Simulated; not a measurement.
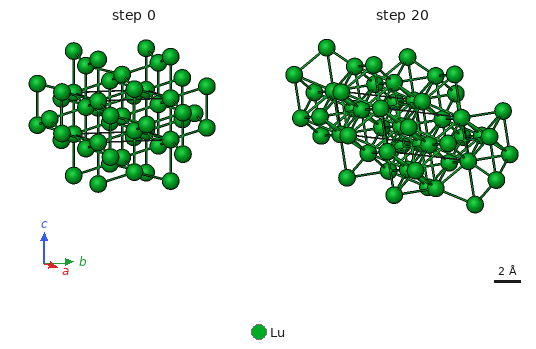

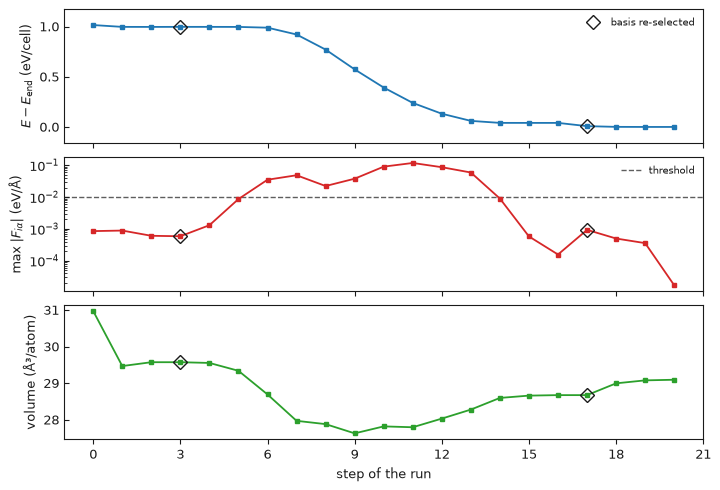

First and last geometry of a relaxation of a crystal of Lu (a generated structure, set up in I4_1/amd), with the history of the run. Style: ball-and-stick. Shown: the conventional cell (2 times the calculation's cell), slightly off an axis. Lengths and directions refer to the drawn axes.

Phase: beta-Sn type.

Level of theory: DFT, r2SCAN, plane waves (500 eV) with PAW, scalar-relativistic.

Input file:
```yaml
crystal:
  lattice:
    - [-3.0496157939, 3.0496157939, 1.6650902234]
    - [3.0496157939, -3.0496157939, 1.6650902234]
    - [3.0496157939, 3.0496157939, -1.6650902234]
  atoms:
    - { symbol: Lu, position: [0.0, 0.0, 0.0] }
    - { symbol: Lu, position: [0.75, 0.25, 0.5] }
hamiltonian:
  xc: r2scan
  pseudopotentials:
    kind: paw
    paw:
      Lu: "pseudopotentials/Lu.paw"
basis:
  ecutwfc: 500
  fft_grid_basis: typed
kpoints:
  mp_grid: { grid: [11, 11, 7], shift: [0, 0, 0] }
magnetization:
  spin_polarized: false
scf:
  occupations: { method: fermi_dirac, width: 0.1 }
relax:
  max_steps: 60
  f_tol: 0.01
  cell: {}
output:
  write_density: true
  write_potential: true
  elf: true
  volumetric_format: npy
```

Run as
```bash
dft run input.yaml --threads 1 --pin off --max-ram 3584MiB --backend cpu --events-out ev --progress --plain --runs-dir out
```

> What do the curves and the structures tell?

The run was cut off at its time limit before the program reported convergence, but its last step already meets the force threshold: the largest component is under 0.0001 eV/Å against 0.01 eV/Å. The pressure is within 0.01 GPa of its target. The largest moves relative to the cell, 0.25 Å, are those of Lu1 and Lu2. Lu1 goes along [1 −1 0]. The drawn cell changes as follows: a = b 6.099 → 6.498 Å (+6.5 %), c 3.330 → 3.504 Å (+5.2 %), α 90.0° → 105.6°, β 90.0° → 105.6°, γ 90.0° → 55.7°; the volume changes by −6.1 %. Among the contacts that change: Lu1–Lu1 4.623 → 3.504 Å, Lu1–Lu2 3.942 → 3.403 Å, Lu1–Lu2 (another image) 3.161 → 3.403 Å, Lu1–Lu1 (another image) 3.330 → 3.504 Å. New near contacts form: Lu1–Lu1 (4.62 → 3.50 Å), Lu2–Lu2 (4.62 → 3.50 Å). Among the angles between lasting bonds that change: Lu2–Lu1–Lu2 94.0° → 145.4°, Lu2–Lu1–Lu2 94.0° → 62.0°, Lu1–Lu1–Lu2 105.3° → 121.0°. The space group (tolerance 0.01 Å) goes from I4_1/amd (No. 141) to P6_3/mmc (No. 194). Over 18 accepted moves (20 points after the start) the energy falls by 1.015 eV per cell of the calculation. Largest force component: 0.00086 eV/Å at the start, under 0.0001 eV/Å at the end. Pressure: −1.82 GPa at the start and 0.00 GPa at the end. At 2 points the geometry stayed and the basis and grid were re-selected for the new cell (energy shift of 32.3 meV per cell of the calculation at most each time).

Cost: the r2SCAN relaxation behind this (2 atoms in its input) was stopped at its time limit after 30 min of wall time on one thread of Intel Xeon Platinum 8259CL (Skylake/Cascade Lake). The host was shared with other jobs. The program was a development build.
